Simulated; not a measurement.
# BeZn5Te6: what the fields show

The calculation's input:

```
crystal:
  lattice:
    - [4.3034060384, 0.0, 0.0]
    - [0.0, 4.3034060384, 0.0]
    - [0.0, 0.0, 18.3426359473]
  atoms:
    - { symbol: Be, position: [0.0, 0.0, 0.0] }
    - { symbol: Zn, position: [0.5, 0.5, 0.157978437] }
    - { symbol: Zn, position: [0.0, 0.0, 0.3289426454] }
    - { symbol: Zn, position: [0.5, 0.5, 0.5] }
    - { symbol: Zn, position: [0.0, 0.0, 0.6710573546] }
    - { symbol: Zn, position: [0.5, 0.5, 0.842021563] }
    - { symbol: Te, position: [0.5, 0.0, 0.0717775393] }
    - { symbol: Te, position: [0.0, 0.5, 0.2434085237] }
    - { symbol: Te, position: [0.5, 0.0, 0.4144661506] }
    - { symbol: Te, position: [0.0, 0.5, 0.5855338494] }
    - { symbol: Te, position: [0.5, 0.0, 0.7565914763] }
    - { symbol: Te, position: [0.0, 0.5, 0.9282224607] }
basis:
  ecutwfc: 500
kpoints:
  mp_grid: { grid: [6, 6, 2] }
  band_path:
    path:
      - [[0.0, 0.0, 0.0], [0.0, 0.5, 0.0], [0.5, 0.5, 0.0], [0.0, 0.0, 0.0], [0.0, 0.0, 0.5], [0.0, 0.5, 0.5], [0.5, 0.5, 0.5], [0.0, 0.0, 0.5]]
      - [[0.0, 0.5, 0.0], [0.0, 0.5, 0.5]]
      - [[0.5, 0.5, 0.0], [0.5, 0.5, 0.5]]
    npoints: 10
hamiltonian:
  xc: r2scan
scf:
  occupations: { method: gaussian, width: 0.02 }
  n_extra_bands: 30
output:
  forces: true
  stress: true
  eigenvalues: true
  populations: true
  dos: { projected: true, de: 0.02, nscf_kmesh: { grid: [9, 9, 3] } }
  bader: false
  write_density: true
  write_potential: true
  elf: true
  volumetric_format: npy
```

Run with:

```sh
dft run input.yaml --threads 1 --pin off --max-ram 2560MiB --backend cpu --events-out ev --progress --plain --runs-dir out
```

Below, planes, directions and counts refer to the conventional cell (a = 4.30 Å, b = 4.30 Å, c = 18.34 Å, α = 90.00°, β = 90.00°, γ = 90.00°).

Space group P-4m2; a structure generated by program, which may or may not match a known phase.

All numbers below come from DFT r2SCAN, scalar-relativistic, plane waves, PAW.

In a PAW calculation such maps are meaningful between the atoms, not at the nuclei.

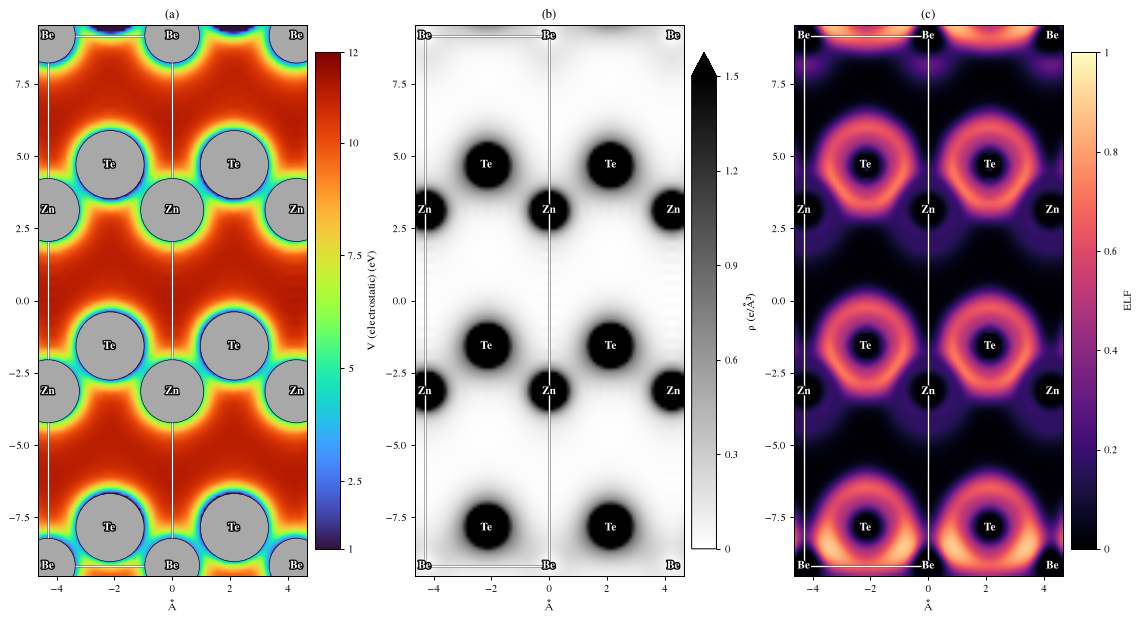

Figure 1. (a) electrostatic potential (local pseudopotential plus Hartree) felt by an electron; (b) valence electron density; (c) electron localisation function on the (010) plane of the conventional cell. Grey discs cover the atomic cores in the potential map.

### Interpret the plot.

- Atoms in the plane: Be, Zn and Te.
- Be–Te (2.52 Å): ρ at the midpoint is about 0.45 e/Å³; the ELF peaks at about 0.90 between the atoms (a covalent bond).
- Zn–Te (2.66 Å): ρ is about 0.4 e/Å³ halfway, with its minimum of 0.36 e/Å³ about 1.1 Å from Zn; the ELF peaks at about 0.75 between the atoms.
- The density dies away to nearly zero in the voids.
- Outside the cores the potential energy rises away from the atoms and is highest about 2.6 Å from the nearest atoms; its zero is arbitrary.

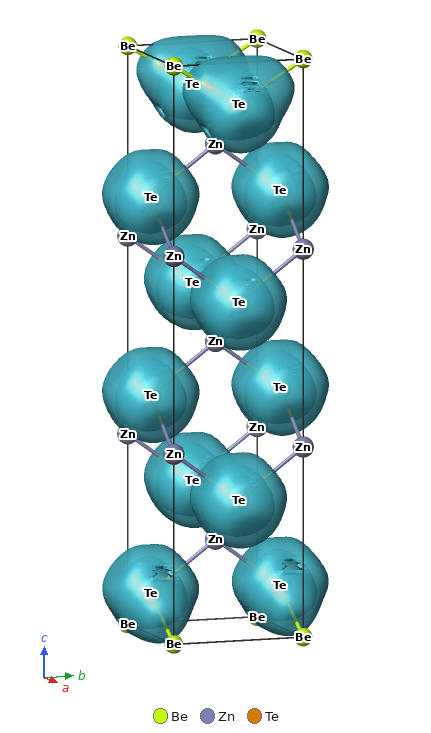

Figure 2. Isosurface of the ELF at 0.6 (cyan), seen slightly off an axis. Only the valence region is drawn (cores and ρ < 0.01 e/Å³ removed). Sticks mark near contacts.

### Describe the localisation domains.

At this value the surface marks out six regions wrapped around Te (the valence shell of each), counted in one cell of 12 atoms. Regions shared between cells count once.

### Does the calculation make it a metal, or give it a gap?

It is gapped, with a Kohn–Sham gap of 1.9 eV on the k-point mesh, an upper bound to the gap of this method.

Timing: the r2SCAN single point behind this (12 atoms in its input) needed 4.5 min (wall time) on one thread of AMD EPYC 9R45 (Zen 5), with a peak memory of 2 GiB. The host was shared, and the program was a development build.
